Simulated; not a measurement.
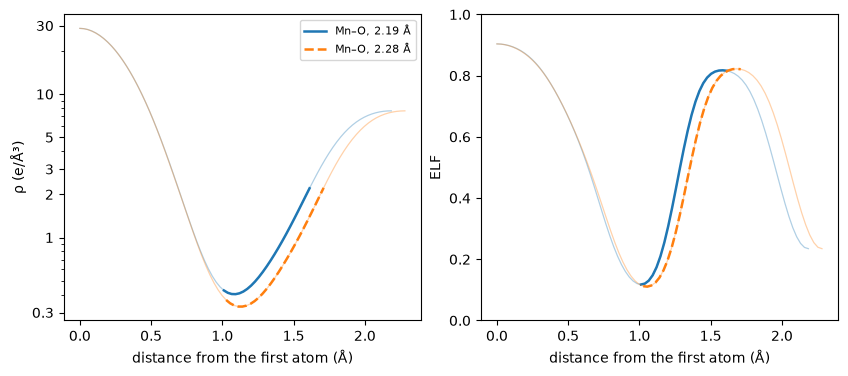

Figure 1: MnO. Valence pseudo-density and ELF along straight lines between neighbouring atoms. Thin, pale parts lie inside the atomic spheres.

Space group Amm2 (the run itself found Cm); started from the NiAs prototype, which need not be the ambient phase; changed on purpose from its base cell (atom 3 (O) moved 0.08 A along y); spin-polarised.

Theory: DFT PBE, scalar-relativistic, plane waves, PAW.

In a PAW calculation such maps are meaningful between the atoms, not at the nuclei.

```xyz
8
Lattice="0.0000 5.3312 0.0000 -3.0780 0.0000 0.0000 0.0000 0.0000 5.2996" Properties=species:S:1:pos:R:3 pbc="T T T"
Mn    0.0000    0.0000    0.0000
Mn   -1.5390    2.6656    0.0000
Mn    0.0000    0.0000    2.6498
Mn   -1.5390    2.6656    2.6498
O     0.0000    1.8571    1.3249
O    -1.5390    4.5227    1.3249
O    -1.5390    0.8885    3.9747
O     0.0000    3.5541    3.9747
```

Q: What can be read from the curves?

A: Mn–O (2.19 Å): ρ is about 0.4 e/Å³ halfway; the ELF peaks at about 0.80 in the valence shell of O, 0.6 Å from its nucleus, and is about 0.15 at the midpoint: no shared electron pair shows on this line.
Mn–O (2.28 Å): ρ is about 0.33 e/Å³ halfway; the ELF peaks at about 0.80 in the valence shell of O, 0.6 Å from its nucleus, and is about 0.15 at the midpoint; no localised pair shows between them.

The PBE single point behind this (4 atoms in its input) needed 54 s (wall time) on 2 threads of Arm Neoverse V2, with a peak memory of 0.93 GiB. Command: `dft run input.yaml --threads 2 --pin off --max-ram 2662MiB --backend cpu --events-out ev --progress --plain --runs-dir out`. The host was shared with other jobs. The program was a development build.
